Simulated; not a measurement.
# Single-point calculation of YbCuAs2

- system: YbCuAs2 (P4/nmm, 8 atoms in the cell)
- method: DFT PBE, scalar-relativistic, plane waves, PAW, no spin polarisation

The structure was built on a prototype by a generator; it need not be a known phase. Figures and captions count atoms from 1; the log counts them from 0 in places.

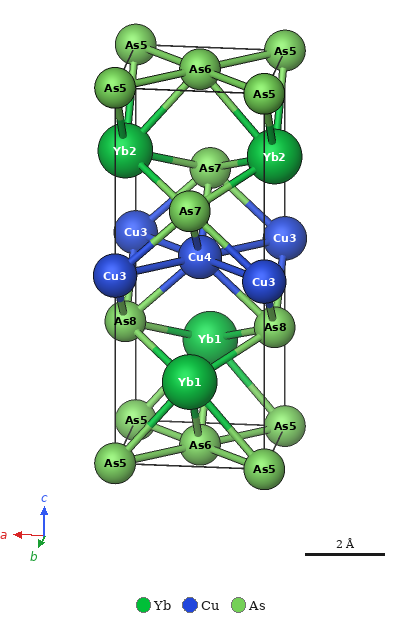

Figure 1. The structure (ball-and-stick view of the cell of the calculation, seen at an oblique angle; atoms are numbered from 1 in the order of the input). An atom can appear more than once, as a periodic image.

**The input**
```yaml
crystal:
  lattice:
    - [3.82018755, 0.0, 0.0]
    - [0.0, 3.82018755, 0.0]
    - [0.0, 0.0, 9.9531193]
  atoms:
    - { symbol: Yb, position: [0.5, 0.0, 0.2246] }
    - { symbol: Yb, position: [0.0, 0.5, 0.7754] }
    - { symbol: Cu, position: [0.0, 0.0, 0.5] }
    - { symbol: Cu, position: [0.5, 0.5, 0.5] }
    - { symbol: As, position: [0.0, 0.0, 0.0] }
    - { symbol: As, position: [0.5, 0.5, 0.0] }
    - { symbol: As, position: [0.5, 0.0, 0.6793] }
    - { symbol: As, position: [0.0, 0.5, 0.3207] }
basis:
  ecutwfc: 420
kpoints:
  mp_grid: { grid: [6, 6, 2] }
hamiltonian:
  xc: pbe
scf:
  occupations: { method: gaussian, width: 0.1 }
output:
  forces: true
  stress: true
  eigenvalues: true
```

Machine: 8 threads of AMD EPYC (Zen 3), 32 GiB of memory available, shared host.

Command:
```bash
dft run input.yaml --threads 8 --pin off --max-ram 14336MiB --backend cpu --events-out ev --progress --plain --runs-dir out
```

**Log**
```
Engine: dft, x86_64-unknown-linux-gnu
Pseudopotentials: kind: paw
Pseudopotential: Yb, paw, valence charge 24, recommended cutoff 420 eV (normal), Yb.paw
Pseudopotential: Cu, paw, valence charge 19, recommended cutoff 420 eV (normal), Cu.paw
Pseudopotential: As, paw, valence charge 15, recommended cutoff 420 eV (normal), As.paw
Functional definition: PBE
  parameter kappa = 0.804
  parameter beta = 0.06672455060314922
  exchange = pbe_x(kappa = kappa, mu = beta*pi^2/3)
  correlation = pbe_c(beta = beta)
Crystal: 8 atoms, lattice volume = 145.254 Å³
Basis set: ecut = 420 eV, 2825 PW (Γ), exchange–correlation on 54×54×144 points (8 copies of the dense FFT grid, shifted against one another)
Bands: 88, of which v1, the nominal top of the filled ones, is band 73 counted from 1 (72 counted from 0)
Symmetry: 16 space group operations
Space group: P4/nmm (ITA 129), of the structure as read, at distance tolerance 5.3e-5 Å
k-points: 20 of 72
Non-local potential: Yb, projectors of the file, l = 0: 3, l = 1: 2, l = 2: 2, l = 3: 3
Non-local potential: Cu, projectors of the file, l = 0: 3, l = 1: 2, l = 2: 3, l = 3: 1
Non-local potential: As, projectors of the file, l = 0: 2, l = 1: 2, l = 2: 3, l = 3: 1
PAW form: soft (Blöchl's): semilocal exchange-correlation on the pseudo side does not see the compensation charge
PAW one-centre angular grid: Yb, 590 points (default); XC on 64 Gauss nodes
PAW one-centre angular grid: Cu, 590 points (default); XC on 64 Gauss nodes
PAW one-centre angular grid: As, 590 points (default); XC on 64 Gauss nodes
Initial density: superposition of atomic densities (neutral atoms: chi_scale 0, normalization atom), corrected by the library's trained network
Initial wavefunctions: pseudopotential atomic-orbital guess
Functional: x = pbe(κ = 0.804, μ = 0.2195149727645171), c = pbe(β = 0.06672455060314922)
SCF iter   1: F=—  HF=-60269.778608 eV  |F-HF|=—  |Δ(HF+E_count)|=         —  Δρ=4.71e-3  dr2=4.95e-2  ethr=1.77e-3  ⟨swp⟩=5.2  Hψ=7157  notcnv=0  defer=77
preconditioner: auto → Kerker (q_TF=auto, 2.731 Å⁻¹)  [metal: Δε(μ)=0.074 eV  Ē_g=10.013 eV  σ=0.100 eV  W_gap=0.38  n_scr=56 (ndim 8)  ℏωp=28.6 eV  f_vac=0.000  D(μ)=7.94/eV (n_scr^D=72)]
SCF iter   2: F=—  HF=-60269.775653 eV  |F-HF|=—  |Δ(HF+E_count)|=   2.96e-3  Δρ=2.29e-3  dr2=1.90e-2  ethr=3.39e-5  ⟨swp⟩=2.0  Hψ=2823  notcnv=0  defer=86
SCF iter   3: F=—  HF=-60269.774299 eV  |F-HF|=—  |Δ(HF+E_count)|=   1.35e-3  Δρ=7.33e-4  dr2=5.20e-3  ethr=1.30e-5  ⟨swp⟩=1.6  Hψ=2091  notcnv=0  defer=86
SCF iter   4: F=—  HF=-60269.773943 eV  |F-HF|=—  |Δ(HF+E_count)|=   3.56e-4  Δρ=3.29e-4  dr2=1.18e-3  ethr=3.56e-6  ⟨swp⟩=2.0  Hψ=2081  notcnv=0  defer=86
SCF iter   5: F=—  HF=-60269.773849 eV  |F-HF|=—  |Δ(HF+E_count)|=   9.43e-5  Δρ=2.98e-4  dr2=4.20e-4  ethr=8.05e-7  ⟨swp⟩=1.9  Hψ=2042  notcnv=0  defer=86
SCF iter   6: F=—  HF=-60269.773833 eV  |F-HF|=—  |Δ(HF+E_count)|=   1.55e-5  Δρ=7.29e-5  dr2=5.92e-5  ethr=2.87e-7  ⟨swp⟩=1.8  Hψ=1843  notcnv=0  defer=86
SCF iter   7: F=—  HF=-60269.773864 eV  |F-HF|=—  |Δ(HF+E_count)|=   3.08e-5  Δρ=4.13e-5  dr2=5.73e-6  ethr=4.06e-8  ⟨swp⟩=2.0  Hψ=2879  notcnv=0  defer=86
SCF iter   8: F=—  HF=-60269.773863 eV  |F-HF|=—  |Δ(HF+E_count)|=   1.04e-6  Δρ=1.92e-5  dr2=2.42e-6  ethr=3.92e-9  ⟨swp⟩=2.0  Hψ=2981  notcnv=0  defer=86
SCF iter   9: F=—  HF=-60269.773862 eV  |F-HF|=—  |Δ(HF+E_count)|=   5.98e-7  Δρ=8.23e-6  dr2=2.79e-7  ethr=1.66e-9  ⟨swp⟩=2.0  Hψ=2689  notcnv=0  defer=86
SCF iter  10: F=-60269.773862 eV  HF=-60269.773862 eV  |F-HF|=2.22e-8  |Δ(HF+E_count)|=   2.76e-8  Δρ=3.55e-6  dr2=3.44e-8  ethr=6.85e-11  ⟨swp⟩=11.2  Hψ=9890  notcnv=0
SCF 1 converged in 10 iterations: F = -60269.773862 eV  dr2 = 3.44e-8
  greatest PAW one-centre occupation: 1.000 electrons in one spin orbital (limit 2), on the Cu atom at site 3 (counted from 0), in its partial waves of l = 0
```

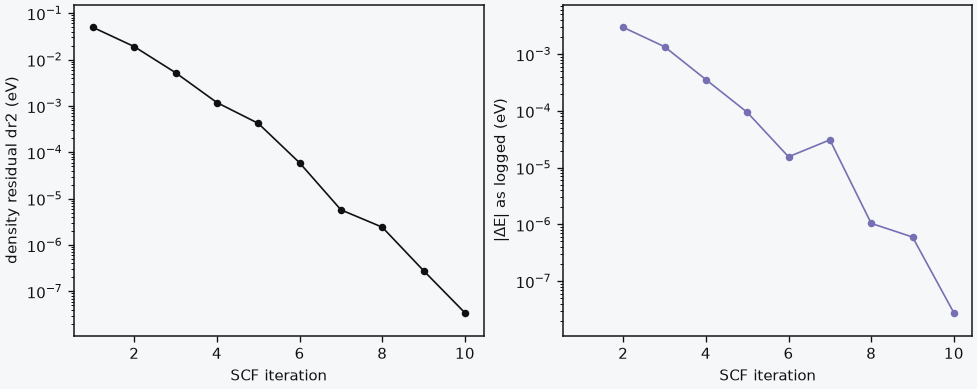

Figure 2. Convergence of the self-consistent field: density residual dr2 and size of the energy change against the SCF iteration. The residual falls at every step.

```
SCF converged after 10 iterations
Free energy (F): -60269.773862 eV
Harris-Foulkes:  -60269.773862 eV  (|F-HF|=2.22e-8)
Internal energy: -60269.731699 eV  (E = F + TS)
E sigma→0 (E₀):  -60269.752780 eV
Entropy (-TS):   -0.042164 eV (-5.270 meV/atom)
Fermi energy:    14.253421 eV
--- Per-component energies (eV) ---
  E_band       = -1303.537983
  E_kinetic    = 1744.626513
  E_local      = -26640.825229  (includes V_loc(G=0)·N_el)
  E_nonlocal   = -832.161428
  E_hartree    = 12558.245591
  E_xc         = -834.248015
  E_vxc        = -970.528117  (∫ρ·V_xc dr)
  E_paw        = -25360.408887  (= ΣΔE_a)
  E_vpaw       = 278.872116  (= ΣTr[D̂ρ^β])
  E_aug_tail   = 0.000630  (compensation charges beyond the density's cutoff)
  E_ewald      = -20904.960873
  E_smearing   = -0.042164  (= −TS)
  E_closure    = 0.000000  (closes the sum)
  Σ components = -60269.773862   (vs F -60269.773862, Δ=0.00e0)
--- Forces (eV/Å), atoms counted from 1 ---
  atom   1  Yb     0.00000000     0.00000000     0.60907658
  atom   2  Yb     0.00000000     0.00000000    -0.60907658
  atom   3  Cu     0.00000000     0.00000000    -0.00000000
  atom   4  Cu     0.00000000     0.00000000     0.00000000
  atom   5  As     0.00000000     0.00000000     0.00000000
  atom   6  As     0.00000000     0.00000000     0.00000000
  atom   7  As    -0.00000000     0.00000000    -1.28462765
  atom   8  As    -0.00000000     0.00000000     1.28462765
  max |Σ_I F_I| component: 1.62e-27 eV/Å
--- Stress (GPa, compression-positive) ---
        3.889358       0.000000       0.000000
        0.000000       3.889358       0.000000
        0.000000       0.000000      -1.002528
  P = ⅓ Tr σ = 2.2587 GPa (22.587 kbar)
--- Band table (eV; the first three rows and the last of 20) ---
  k-point 0: bands = ["-98.1043", "-98.1002", "-55.5133", "-55.5084", "-55.4792", "-55.4792", "-55.4527", "-55.4527", "-36.9058", "-36.9057", "-21.3531", "-21.3107", "-21.2482", "-21.2055", "-21.1629", "-21.1629", "-21.1343", "-21.1343", "-21.1322", "-21.0774", "-20.8104", "-20.8103", "-20.7990", "-20.7990", "-20.7989", "-20.7989", "-20.7585", "-20.7584", "-20.7515", "-20.7513", "-9.2922", "-9.2567", "-9.1324", "-9.1324", "-9.1295", "-9.1295", "0.6896", "2.7591", "3.1731", "7.4439", "8.8666", "9.3418", "10.7423", "10.7423", "10.7978", "10.7978", "10.9421", "10.9458", "11.6420", "11.7761", "11.8576", "11.8576", "12.3883", "12.7554", "13.1036", "13.1036", "13.3225", "13.4111", "13.6386", "13.6386", "13.7539", "13.7738", "13.7757", "13.7935", "13.8055", "13.8061", "13.8061", "13.8069", "13.8069", "13.9030", "14.0597", "14.0597", "15.1270", "15.1270", "15.8259", "16.5250", "17.3648", "18.1229", "18.1229", "18.1693", "18.5417", "19.0680", "19.2152", "19.5930", "19.9077", "19.9077", "20.1717", "20.1717"]
  k-point 1: bands = ["-98.1043", "-98.1002", "-55.5133", "-55.5084", "-55.4792", "-55.4792", "-55.4527", "-55.4527", "-36.9058", "-36.9057", "-21.3531", "-21.3107", "-21.2482", "-21.2055", "-21.1629", "-21.1629", "-21.1343", "-21.1343", "-21.1322", "-21.0774", "-20.8104", "-20.8103", "-20.7990", "-20.7990", "-20.7989", "-20.7989", "-20.7585", "-20.7584", "-20.7515", "-20.7513", "-9.2900", "-9.2590", "-9.1324", "-9.1324", "-9.1295", "-9.1295", "0.7087", "2.5570", "3.3959", "7.4444", "8.3105", "10.2621", "10.6859", "10.7107", "10.7107", "10.8331", "10.8331", "10.9458", "11.7472", "11.8569", "11.8569", "11.9906", "12.3883", "12.5096", "12.7554", "13.0933", "13.0933", "13.4419", "13.6486", "13.6486", "13.7704", "13.7704", "13.7723", "13.7723", "13.7773", "13.7801", "13.7949", "13.8664", "13.8664", "14.0171", "14.0171", "14.0388", "15.1504", "15.1504", "15.6870", "16.9348", "17.5863", "17.9413", "17.9759", "18.1723", "18.1723", "19.0532", "19.2312", "19.4871", "19.4871", "19.9281", "20.8217", "20.8217"]
  k-point 2: bands = ["-98.1040", "-98.1005", "-55.5130", "-55.5087", "-55.4775", "-55.4774", "-55.4545", "-55.4545", "-36.9048", "-36.9047", "-21.3435", "-21.3061", "-21.2520", "-21.2157", "-21.1611", "-21.1609", "-21.1364", "-21.1362", "-21.1283", "-21.0809", "-20.8102", "-20.8102", "-20.7991", "-20.7990", "-20.7989", "-20.7988", "-20.7588", "-20.7588", "-20.7510", "-20.7508", "-9.2822", "-9.2519", "-9.1787", "-9.1768", "-9.1267", "-9.1243", "0.9578", "2.9396", "3.3499", "6.3970", "9.1236", "9.3776", "10.5759", "10.8230", "11.0011", "11.0182", "11.0448", "11.3975", "11.4441", "11.6598", "11.7517", "11.9170", "12.3124", "12.4206", "12.4432", "13.0034", "13.3061", "13.5102", "13.5267", "13.6273", "13.7604", "13.7618", "13.7745", "13.7747", "13.7953", "13.8028", "13.8086", "13.8113", "13.8368", "13.8811", "14.0898", "14.1393", "14.5693", "14.8201", "16.4828", "16.9123", "17.3725", "17.5683", "17.7351", "18.0774", "18.3761", "18.5152", "18.5431", "18.9690", "19.9883", "20.0367", "20.8353", "21.0896"]
  k-point 19: bands = ["-98.1022", "-98.1022", "-55.5108", "-55.5108", "-55.4818", "-55.4818", "-55.4505", "-55.4505", "-36.8981", "-36.8981", "-21.2907", "-21.2907", "-21.2757", "-21.2757", "-21.1666", "-21.1666", "-21.1316", "-21.1316", "-21.0941", "-21.0941", "-20.8089", "-20.8089", "-20.7998", "-20.7998", "-20.7994", "-20.7994", "-20.7594", "-20.7594", "-20.7475", "-20.7475", "-9.2775", "-9.2775", "-9.2718", "-9.2718", "-9.2161", "-9.2161", "3.9802", "3.9802", "3.9933", "3.9933", "8.1943", "8.1943", "9.4300", "9.4300", "10.8974", "10.8974", "11.1384", "11.1384", "11.2465", "11.2465", "12.0274", "12.0274", "12.1188", "12.1188", "12.1297", "12.1297", "12.3230", "12.3230", "13.0883", "13.0883", "13.7623", "13.7623", "13.7726", "13.7726", "13.7760", "13.7760", "13.8121", "13.8121", "13.8206", "13.8206", "13.8239", "13.8239", "13.8372", "13.8372", "16.2404", "16.2404", "18.0791", "18.0791", "19.3049", "19.3049", "20.2915", "20.2915", "20.6269", "20.6270", "20.6666", "20.6666", "21.6771", "21.6771"]
```

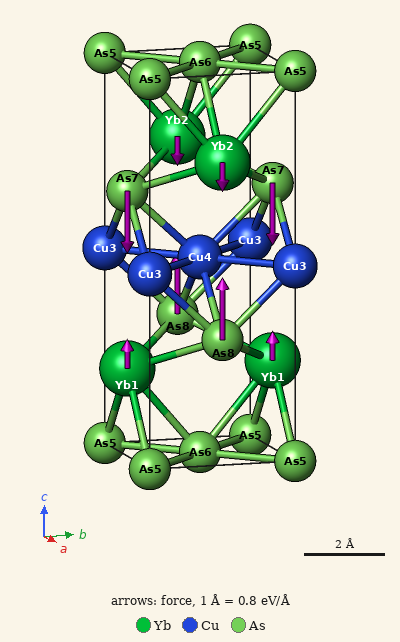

Figure 3. Forces on the atoms as pink arrows (ball-and-stick view of the cell of the calculation, seen slightly off an axis; atoms are numbered from 1 in the order of the input). The largest act on As7, As8 (1.28 eV/Å); Yb1, Yb2 (0.61 eV/Å). The geometry is not a stationary point of this energy.

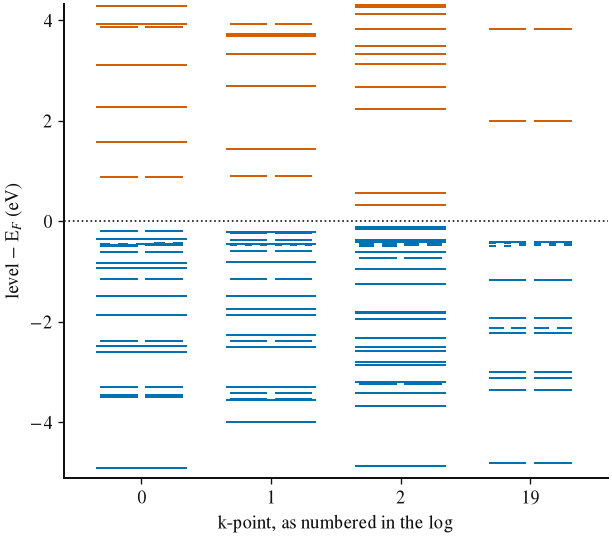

Figure 4. Kohn–Sham levels near the Fermi level (dotted) at the few k-points that the log prints; levels within 0.02 eV of each other stand side by side. The system is metallic on the full mesh.

**Key numbers**

- outcome: converged
- space group (tolerance 0.01 Å): P4/nmm (129)
- electrons treated: 146
- free energy: −60269.7739 eV
- Fermi energy: 14.253 eV
- gap on the k-point mesh: none (metallic)
- pressure: 2.26 GPa
- largest force (length of the vector): 1.285 eV/Å
- wall time: 2.1 s (CPU time 15 s)
- peak memory: 0.97 GiB
